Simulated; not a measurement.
GdMg$_{2}$

```
CELL_PARAMETERS angstrom
8.60349 0.00000 0.00000
0.00000 8.60349 0.00000
0.00000 0.00000 8.60349
ATOMIC_POSITIONS crystal
Gd 0.75000 0.25000 0.25000
Gd 0.25000 0.75000 0.25000
Gd 0.25000 0.25000 0.75000
Gd 0.75000 0.75000 0.75000
Gd 0.50000 0.00000 0.00000
Gd 0.00000 0.50000 0.00000
Gd 0.00000 0.00000 0.50000
Gd 0.50000 0.50000 0.50000
Mg 0.12500 0.62500 0.62500
Mg 0.62500 0.12500 0.62500
Mg 0.62500 0.62500 0.12500
Mg 0.12500 0.12500 0.12500
Mg 0.12500 0.87500 0.87500
Mg 0.62500 0.37500 0.87500
Mg 0.62500 0.87500 0.37500
Mg 0.12500 0.37500 0.37500
Mg 0.37500 0.62500 0.87500
Mg 0.87500 0.12500 0.87500
Mg 0.87500 0.62500 0.37500
Mg 0.37500 0.12500 0.37500
Mg 0.37500 0.87500 0.62500
Mg 0.87500 0.37500 0.62500
Mg 0.87500 0.87500 0.12500
Mg 0.37500 0.37500 0.12500
```

Space group Fd-3m; a generated structure, not necessarily the stable one; built by placing these elements on a known structure type; spin-polarised.

The calculation used an electronic-structure code, DFT PBE, scalar-relativistic, plane waves, PAW.

The density is the valence pseudo-density of a PAW calculation; it isn't the true density close to the nuclei.

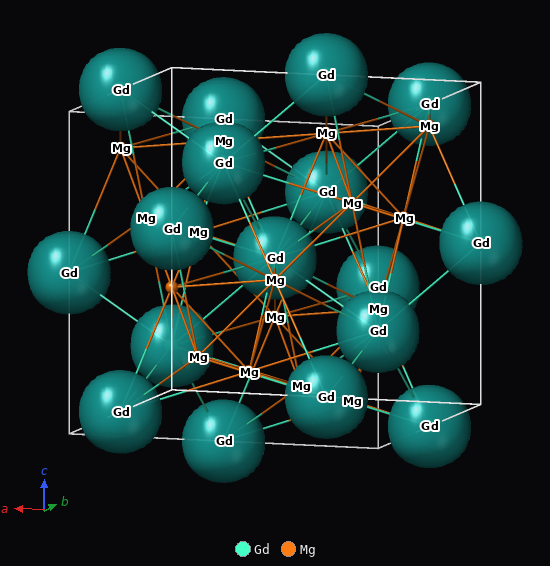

Figure 1. Isosurface of the magnetisation density (up minus down) at +0.06 e/Å³ (teal), seen at an oblique angle. Sticks mark near contacts.

> Where is the spin, and how is it ordered?

The largest spin moments sit on Gd: +7.2 μB (×8) in one cell of 24 atoms: parallel moments (a ferromagnetic arrangement) in this solution. The cell of the calculation (24 atoms) carries 60.9 μB of net spin moment.

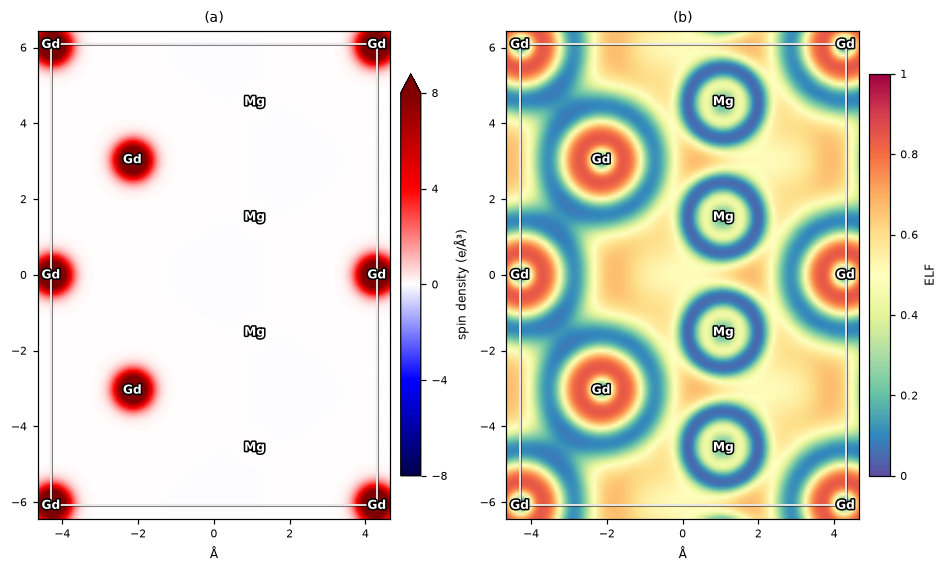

Figure 2. (a) spin density; (b) ELF on the (011) plane of the conventional cell.

> What does the map show?

The plane passes through Gd and Mg nuclei. Mg–Mg (3.04 Å): the ELF reaches about 0.55 near the midpoint. Gd–Mg (3.57 Å): the ELF is about 0.30 at the midpoint. Gd–Gd (3.73 Å): the ELF is about 0.10 at the midpoint (no shared electron pair shows on this line). The features right at Gd lie inside the PAW spheres, where the map follows smoothed inner orbitals and isn't to be read closely.

> Metal or insulator at this level of theory?

It is gapless in this calculation (a metal or semimetal).

Run time: the PBE single point behind this (24 atoms in its input) took 27 s of wall time on 8 threads of Arm Neoverse V2, with a peak memory of 3.8 GiB. Command: `dft run input.yaml --threads 8 --pin off --max-ram 14336MiB --backend cpu --events-out ev --progress --plain --runs-dir out`. The host was shared with other jobs. The program was a development build.
